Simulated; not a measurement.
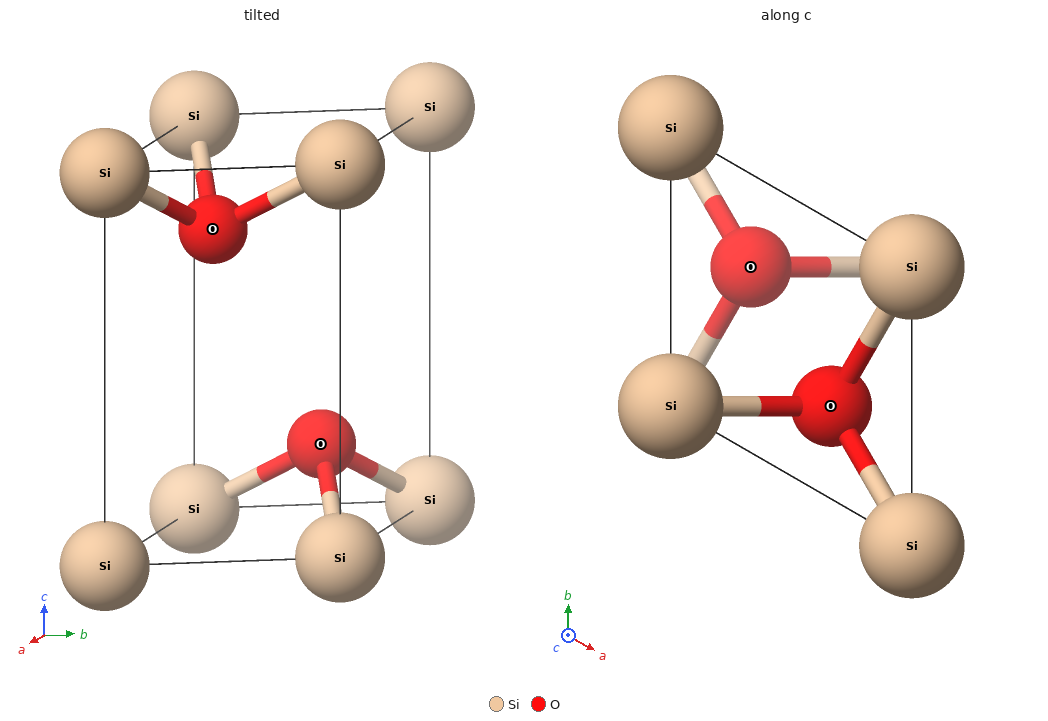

Drawn in the ball-and-stick manner and seen slightly off an axis and along the c axis. The lines enclose the conventional unit cell; boundary atoms appear with their images.

SiO2, cadmium iodide (CdI₂, 1T) type, space group P-3m1 (No. 164), a = 2.686 Å, b = 2.686 Å, c = 4.599 Å, α = 90.00°, β = 90.00°, γ = 120.00°. The initial geometry was a structure type filled with these elements by a generator (whether the compound takes this form wasn't checked). Earlier steps of the study may have refined or changed the cell and positions. A calculation with the program used it as input.

This one geometry was computed with an electronic-structure code (DFT, plane waves, PAW) at three levels of theory: PBE+D3(BJ), HSE06 and r2SCAN.

> Which level gives the highest pressure at this volume, and what does that say about its equilibrium volume?

Highest: PBE+D3(BJ) (0.0 GPa), which points to the largest equilibrium volume. Lowest, with the smallest volume: HSE06 (-6.2 GPa). Levels within 0.5 GPa of each other can't be told apart.

> How does the band gap change with the level of theory?

PBE+D3(BJ): a gap of 6.15 eV, indirect; r2SCAN: a gap of 6.99 eV, indirect; HSE06: a gap of 8.13 eV, indirect.

> Collect the results in a table.

| level | cutoff (eV) | k-mesh of the run's cell | gap (eV) | pressure (GPa) |
| --- | --- | --- | --- | --- |
| PBE+D3(BJ) | 420 | 12×12×6 | 6.15 | 0.0 |
| HSE06 | 420 | 6×6×4 | 8.13 | -6.2 |
| r2SCAN | 500 | 12×12×6 | 6.99 | -4.8 |

Gaps are taken on the k-mesh, the band path or extra points of each run.

Wall time of the runs with 3 atoms in the input: PBE+D3(BJ) single point, 20 s; r2SCAN single point, 24 s; HSE06 single point, 68 s. They ran on one thread of Intel Xeon 6975P-C (Granite Rapids). Launch command: `dft run input.yaml --threads 1 --pin off --max-ram 2560MiB --backend cpu --events-out ev --progress --plain --runs-dir out`. This isn't a like-for-like benchmark. The hosts were shared, and the program was a development build.
